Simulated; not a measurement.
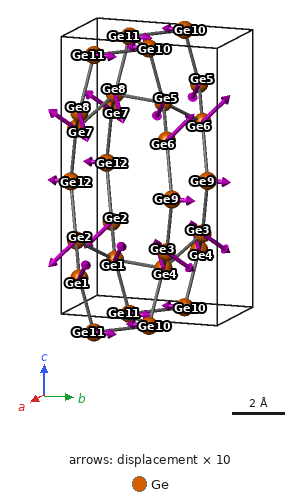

A relaxation of crystalline Ge (a generated structure, set up in Pnnm) (coarse preliminary run). The starting structure is drawn; purple arrows show the displacements (the part carried along by the change of the cell is left out), magnified 10 times.

The picture is a ball-and-stick view of the cell of the calculation, repeated 2 × 1 × 1 with one cell outlined, seen slightly off an axis.

Level of theory: DFT PBE, scalar-relativistic, plane waves, PAW. Settings: plane-wave cutoff 420 eV; k-point mesh 4 × 4 × 2; occupations gaussian; smearing width 0.1 eV; no spin polarisation; cell and atoms relaxed; force threshold 0.04 eV/Å; at most 70 steps.

> What did the optimiser do to the structure, and how much energy did it gain?

The largest moves relative to the cell, 0.16 Å, are those of 8 atoms (Ge1, Ge2, Ge3, Ge4 and others). Ge6 goes along [−3 1 1]. The drawn cell changes as follows: a 3.894 → 4.064 Å (+4.4 %), b 6.472 → 7.168 Å (+10.8 %), c 10.991 → 11.525 Å (+4.9 %); the volume changes by +21.2 %. Some distances before and after: Ge1–Ge11 2.307 → 2.539 Å, Ge1–Ge2 2.391 → 2.506 Å, Ge10–Ge11 2.499 → 2.553 Å, Ge10–Ge11 (another image) 2.467 → 2.512 Å. Bond angles that change, for instance: Ge6–Ge5–Ge8 93.0° → 101.6°, Ge6–Ge5–Ge10 108.3° → 103.6°, Ge2–Ge12–Ge7 147.0° → 143.4°. The space group stays Pnnm (No. 58). After 5 accepted moves (7 points after the start) the energy has fallen by 185 meV per atom. The largest force component goes from 1.2 to 0.0089 eV/Å. Pressure: 11.72 GPa at the start and 0.03 GPa at the end. At 2 points the geometry stayed and the basis and grid were re-selected for the new cell (energy shift of 2.6 meV per atom at most each time). Cost: 4.9 min on 1 thread of Arm Neoverse V1, on a shared host, peak memory 0.8 GiB.

Limits of the set-up: the k-point mesh may be coarse for a cell with partly filled bands.
